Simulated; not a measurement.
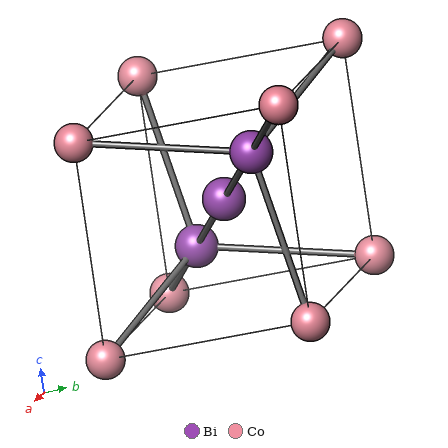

System: CoBi₃, space group Fm-3m (No. 225) (cell built by us, not taken from a database). The picture shows the cell.

Structure:
```
CELL_PARAMETERS angstrom
0.00000 3.75525 3.75525
3.75525 0.00000 3.75525
3.75525 3.75525 0.00000
ATOMIC_POSITIONS crystal
Bi 0.25000 0.25000 0.25000
Bi 0.75000 0.75000 0.75000
Bi 0.50000 0.50000 0.50000
Co 0.00000 0.00000 0.00000
```

Calculation: several magnetic starts of one crystal ranked at fixed atoms, signs over the magnetic atoms (u up, d down); plane-wave DFT of a periodic cell. Level: r2SCAN.

```
                setting        value
            cell charge          0 e
exact exchange fraction            0
  dispersion correction         none
             potentials  PAW default
            wave cutoff       500 eV
                 k mesh     10x10x10
        occupation rule     Gaussian
       occupation width       0.1 eV
```

Predict the energy above the lowest of each magnetic start. The cases: non-magnetic; ferromagnetic.

Among these starts the lowest is ferromagnetic; non-magnetic is 237 meV/atom higher.

| magnetic start | energy above the lowest (meV/atom) | largest site moment (μB) | final order |
| --- | --- | --- | --- |
| non-magnetic | 237 | 0.00 | non-magnetic |
| ferromagnetic | 0 | 2.16 | ferromagnetic |

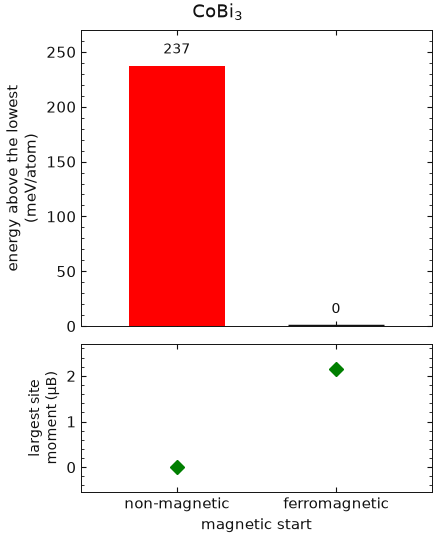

Limits of the calculation: not tested for a lower state; the state may not be the lowest.

Run times: of two timed runs behind this (r2SCAN single point; inputs of 4 atoms), the shorter took 31 s of wall time and the longer 2.3 min, on one thread of Arm Neoverse V1. Launch command: `dft run input.yaml --threads 1 --pin off --max-ram 2560MiB --backend cpu --events-out ev --progress --plain --runs-dir out`. The hosts were shared, and the program was a development build.
